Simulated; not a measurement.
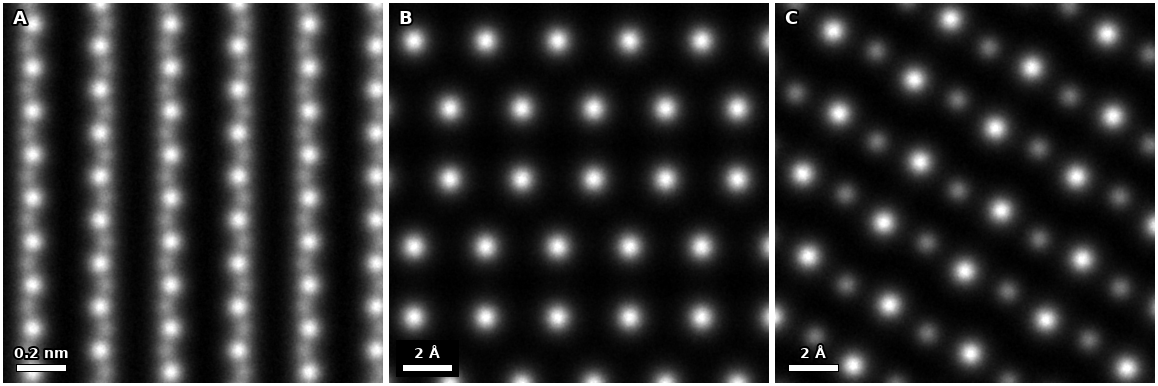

Three views of ThAs (Cmcm, No. 63) along different zone axes. Simulated as the projected potential of neutral atoms (B = 0.8 Å²) blurred by a 0.50 Å probe, the thin-sample limit of integrated differential phase contrast. Shot noise was added. Atomic positions: coordinates from a relaxation at fixed volume with the program, DFT PBE, scalar-relativistic, plane waves, PAW; the starting structure was generated, so it need not be a known form of this composition.

```yaml
crystal:
  lattice:
    - [3.90535, 0.00000, 0.00000]
    - [0.00000, 11.42201, 0.00000]
    - [0.00000, 0.00000, 4.57070]
  atoms:
    - { symbol: Th, position: [0.50000, 0.62756, 0.25000] }
    - { symbol: Th, position: [0.00000, 0.87244, 0.75000] }
    - { symbol: As, position: [0.50000, 0.89008, 0.25000] }
    - { symbol: As, position: [0.00000, 0.60992, 0.75000] }
    - { symbol: Th, position: [0.00000, 0.12756, 0.25000] }
    - { symbol: Th, position: [0.50000, 0.37244, 0.75000] }
    - { symbol: As, position: [0.00000, 0.39008, 0.25000] }
    - { symbol: As, position: [0.50000, 0.10992, 0.75000] }
```

> Match the panels to the zone axes [001], [101] and [102].

A is [102]: projected cell 1.80 × 5.71 Å, 90°, plane group p2mg. B is [101]: projected cell 2.97 × 5.90 Å, 105°, plane group c2mm. C is [001]: projected cell 3.91 × 6.04 Å, 109°, plane group c2mm.

Run time: the PBE fixed-volume relaxation behind this (4 atoms in its input) took 96 s on 2 threads (processor not recorded). The program was a development build.
